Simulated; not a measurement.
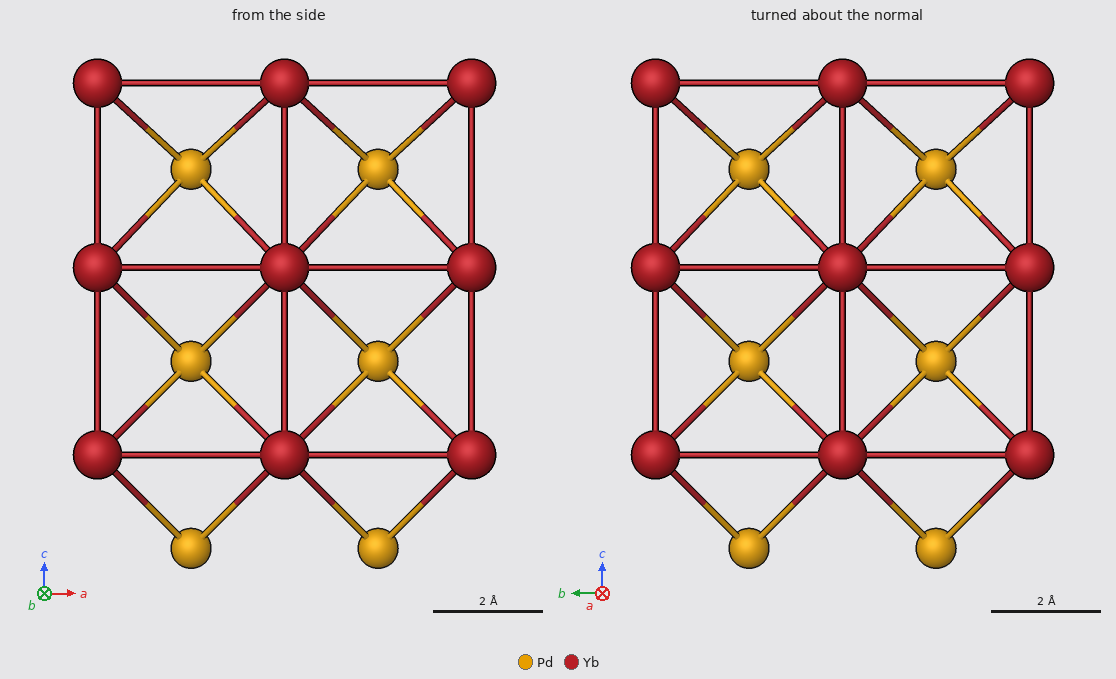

A ball-and-stick picture of a periodic slab, seen from the side and turned about the normal. The surface normal points up in side views; the vacuum is left out. 2×2 cells are drawn in the plane, with atoms at the edges repeated.

The cell holds 3 Yb, 3 Pd. The slab was cut from bulk YbPd (Pm-3m).

**Name the terminations.**

The top face ends in Yb, the bottom face in Pd. The faces differ, so the slab can carry a dipole.

**What is the slab's thickness, atom centre to atom centre?**

About 9 Å from the lowest to the highest atom.

**State the number of planes and their content from above.**

Six planes: Yb / Pd / Yb / Pd / Yb / Pd.

**What is the orientation of the surface?**

(1 0 0).

Method used: unnamed code, DFT r2SCAN, scalar-relativistic, plane waves, PAW. It ran with a basis cut at 500 eV, an 8×8×1 mesh of k-points, Gaussian smearing of 0.1 eV, no spin polarisation (a spin-restricted run, not always the ground state).

**How large is the work function at the top and at the bottom?**

3.11 eV at the top and 4.64 eV at the bottom.

It goes back to a structure type filled with these elements by a generator (whether the compound takes this form wasn't checked); a slab was cut from it. The atoms were relaxed in a fixed cell with DFT r2SCAN, scalar-relativistic, plane waves, PAW, but for three held in place.

Some atoms or directions were held in place while the rest relaxed, and force components of up to 0.9 eV/Å remain.

The r2SCAN relaxation behind this (6 atoms in its input) took 2.3 min on 4 threads of Arm Neoverse V2, with a peak memory of 1.6 GiB. The command was `dft run input.yaml --threads 4 --pin off --max-ram 10240MiB --backend cpu --events-out ev --progress --plain --runs-dir out`. The host was shared, so the time is rough. The program was a development build.
